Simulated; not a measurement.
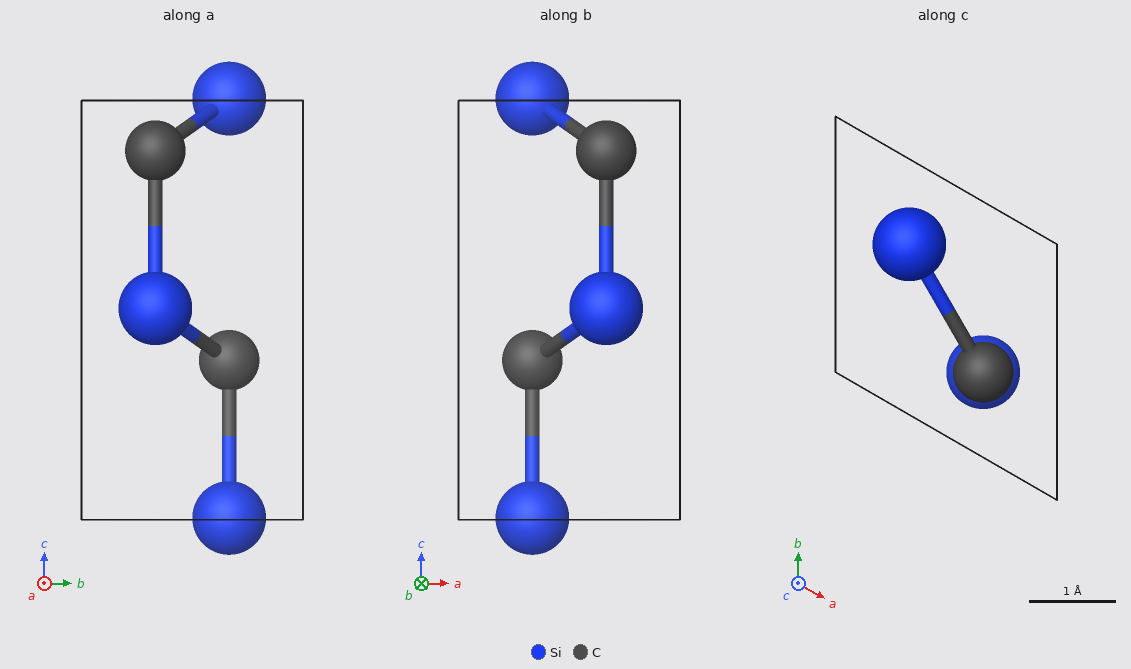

The crystal in a ball-and-stick representation, seen along the a axis, along the b axis and along the c axis. Thin lines show the conventional unit cell, with boundary atoms drawn in all their periodic places.

Lattice parameters: a = 2.9971 Å, b = 2.9971 Å, c = 4.9141 Å, α = 90.000°, β = 90.000°, γ = 120.000°.

Reconstruct the structure as a CIF in P1 with every atom of the cell, with free fractional coordinates to two decimals.

Answer.
```cif
data_structure
_symmetry_space_group_name_H-M 'P 1'
_symmetry_Int_Tables_number 1
_cell_length_a 2.9971
_cell_length_b 2.9971
_cell_length_c 4.9141
_cell_angle_alpha 90.000
_cell_angle_beta 90.000
_cell_angle_gamma 120.000
_cell_volume 38.23
loop_
_atom_site_label
_atom_site_type_symbol
_atom_site_fract_x
_atom_site_fract_y
_atom_site_fract_z
_atom_site_occupancy
Si1 Si 0.6667 0.3333 0.50 1
Si2 Si 0.3333 0.6667 0.00 1
C1 C 0.6667 0.3333 0.88 1
C2 C 0.3333 0.6667 0.38 1
```

The cell started as a structure based on an entry of the Crystallography Open Database. It was relaxed at fixed volume with DFT PBE, scalar-relativistic, plane waves, PAW.

At this level of theory the cell isn't at rest (compressed, at 24 GPa), so its distances can differ from those at equilibrium, the more so the softer the solid.

Cost: the PBE fixed-volume relaxation behind this (4 atoms in its input) took 16 s on one thread of AMD EPYC 7R43 (Zen 3), with a peak memory of 0.4 GiB. The command was `dft run input.yaml --threads 1 --pin off --max-ram 2560MiB --backend cpu --events-out ev --progress --plain --runs-dir out`. The host was shared with other jobs. The program was a development build.
